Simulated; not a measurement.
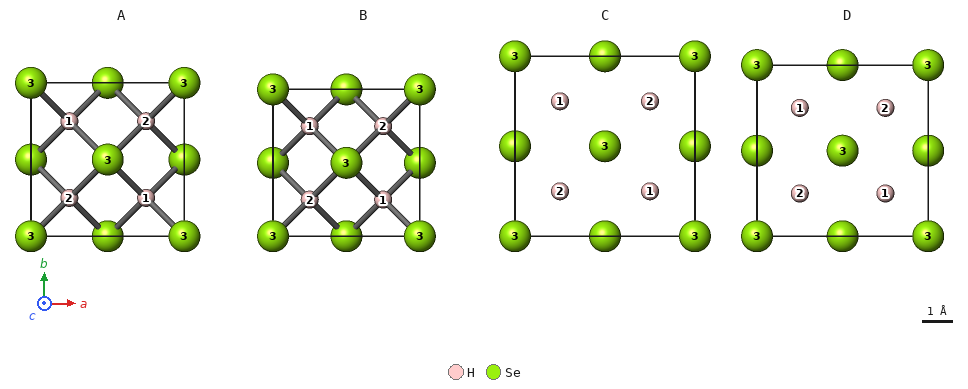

4 geometries from one relaxation of a crystal of H2Se (a generated structure, set up in Fm-3m), in shuffled order. The picture is a ball-and-stick view of the conventional cell (4 times the calculation's cell), seen along the c axis. Lengths and directions refer to the drawn axes.

The start is a swapped structure.

Theory: DFT, PAW plane waves, PBE. Set-up: plane-wave cutoff 420 eV; k-point mesh 10 × 10 × 10; occupations fermi dirac; smearing width 0.1 eV; no spin polarisation; cell and atoms relaxed; at most 80 steps.

Put them in the order of the run, from the start to the converged end.

Answer. C, D, A, B. They are steps 0, 1, 3, 6, at +555 meV per atom, +348 meV per atom, +34.2 meV per atom relative to the last. The atoms keep their places relative to the cell (all moves are under 0.005 Å). The volume changes by −45.6 %, with a = b = c 5.999 → 4.896 Å (−18.4 %). Some distances before and after: H1–Se3 2.598 → 2.120 Å. The space group stays Fm-3m (No. 225). After 5 accepted moves (6 points after the start) the energy has fallen by 555 meV per atom. All forces vanish by symmetry, so only the cell relaxes. The pressure goes from −12.87 to −0.01 GPa. At 1 point the geometry stayed and the basis and grid were re-selected for the new cell (energy shift of 1.4 meV per atom at most each time).

Time and hardware: the run behind this (3 atoms in its input) took 22 s on 2 threads of Arm Neoverse N1, with a peak memory of 0.34 GiB. Launch command: `dft run input.yaml --threads 2 --pin off --max-ram 2560MiB --backend cpu --events-out ev --progress --plain --runs-dir out`. The host was shared with other jobs. The program was a development build.
